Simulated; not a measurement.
System: Lu (space group Im-3m).

Computed with an electronic-structure code: plane-wave DFT, scalar-relativistic PAW made under PBE with cores redone for the functional, no dispersion; the given relaxed cell is scaled uniformly, energy at zero smearing counts from the unscaled cell, pressure at the given Fermi-Dirac smearing is positive in compression. All runs: no spin polarisation.

```json
{"setting": "smearing width", "value": "0.1 eV"}
{"setting": "k mesh", "value": "13×13×13"}
```

Settings that differ: r2SCAN: wave cutoff 500 eV; PBE: wave cutoff 420 eV; V(given) differs: r2SCAN 29.61 Å³/atom, PBE 29.69 Å³/atom.

Describe the result: the pressure against V/V(given), with one curve for each functional. The cases: r2SCAN; PBE.

The fitted equilibrium volumes, smallest first, are r2SCAN 29.55, PBE 29.60 Å³/atom. The fitted bulk moduli, smallest first, are PBE 43.1, r2SCAN 43.9 GPa. For r2SCAN, the pressure falls from 6.80 GPa at V/V(given) 0.88 to −4.26 GPa at 1.12, and changes sign near 1.00. For PBE, the pressure falls from 6.69 GPa at V/V(given) 0.88 to −4.07 GPa at 1.12, and changes sign near 1.00.

r2SCAN:
| V/V(given) | pressure (GPa) |
| --- | --- |
| 0.88 | 6.80 |
| 0.92 | 4.15 |
| 0.96 | 1.90 |
| 1.00 | −0.01 |
| 1.04 | −1.65 |
| 1.08 | −3.05 |
| 1.12 | −4.26 |

PBE:
| V/V(given) | pressure (GPa) |
| --- | --- |
| 0.88 | 6.69 |
| 0.92 | 4.08 |
| 0.96 | 1.87 |
| 1.00 | 0.00 |
| 1.04 | −1.58 |
| 1.08 | −2.92 |
| 1.12 | −4.07 |

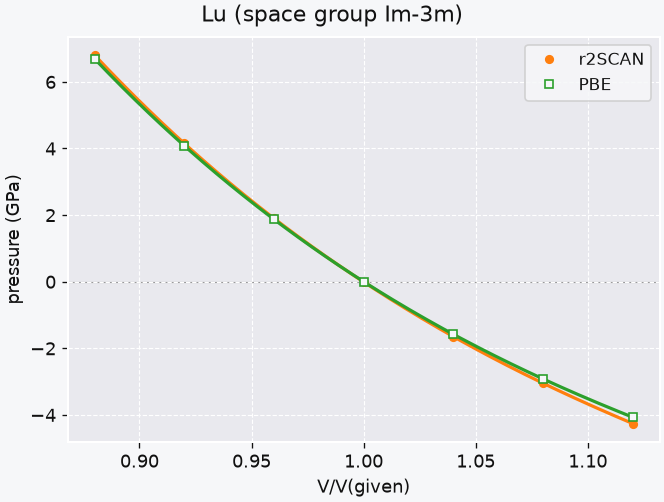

Wall time of the runs: PBE equation of state (7 runs), 4.4 to 10 s each; r2SCAN equation of state (7 runs), 5.9 to 13 s each. They ran on one thread of Intel Xeon Platinum 8259CL (Skylake/Cascade Lake). Launch command: `dft run input.yaml --threads 1 --pin off --max-ram 3584MiB --backend cpu --events-out ev --progress --plain --runs-dir out`. Each time covers all that its run computed. The hosts were shared, and the program was a development build.
